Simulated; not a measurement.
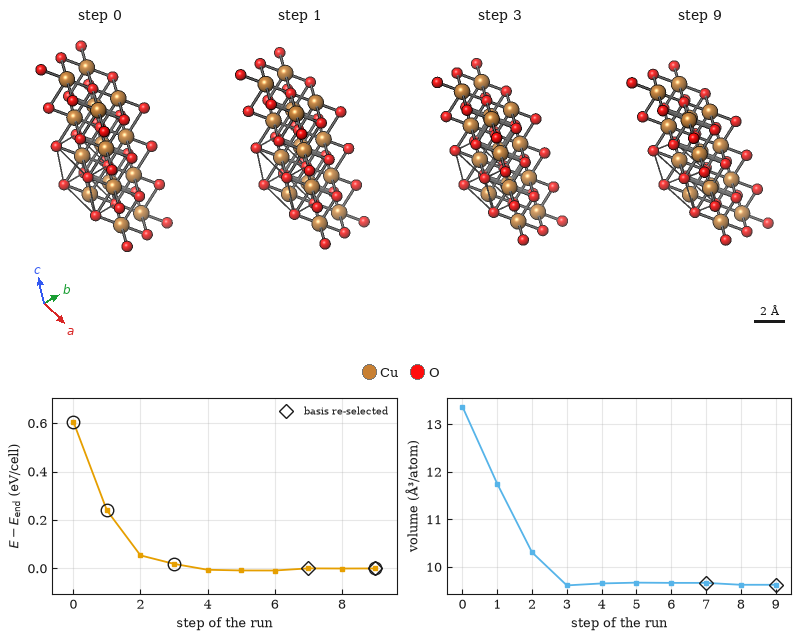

Frames of a relaxation of solid CuO (a generated structure, set up in I4/mmm) (coarse preliminary run), marked on the history of the run. Style: ball-and-stick. Shown: the cell of the calculation, repeated 2 × 2 × 3 with one cell outlined, slightly off an axis.

Theory: DFT PBE, scalar-relativistic, plane waves, PAW. Set-up: plane-wave cutoff 420 eV; k-point mesh 6 × 6 × 6; occupations gaussian; smearing width 0.1 eV; collinear spin; cell and atoms relaxed; force threshold 0.04 eV/Å; at most 70 steps.

Question: Describe the path.

Answer: After 7 accepted moves (9 points after the start) the energy has fallen by 0.607 eV per cell of the calculation. All forces vanish by symmetry, so only the cell relaxes. Pressure: −21.51 GPa at the start and 0.01 GPa at the end. The SCF was repeated twice at an unchanged geometry on a basis and grid sized afresh for the cell, which shifted the energy by 8.8 meV per cell of the calculation at most. No atom moves by more than 0.005 Å relative to the cell. The drawn cell changes as follows: a = b = c 3.272 → 2.981 Å (−8.9 %), α 112.5° → 118.0°, β 112.5° → 118.0°, γ 103.5° → 93.5°; the volume changes by −28.0 %. Near-neighbour distances that change, for instance: Cu–O 2.570 → 2.170 Å, Cu–O 2.025 → 2.043 Å. The space group stays I4/mmm (No. 139). The program noted that the starting moments weren't kept. The run may lie on a higher electronic state than the lowest, so the end point isn't shown to be the ground-state structure. The run took 27 s on 1 thread of Arm Neoverse V1 (shared host), peak memory 0.29 GiB. Energy changes below include the shifts from bases selected anew. From step 0 to 1: volume −12.1 %, energy −0.367 eV per cell of the calculation. From step 1 to 3: volume −18.2 %, energy −0.221 eV per cell of the calculation. From step 3 to 9: volume +0.1 %, energy −18.8 meV per cell of the calculation.
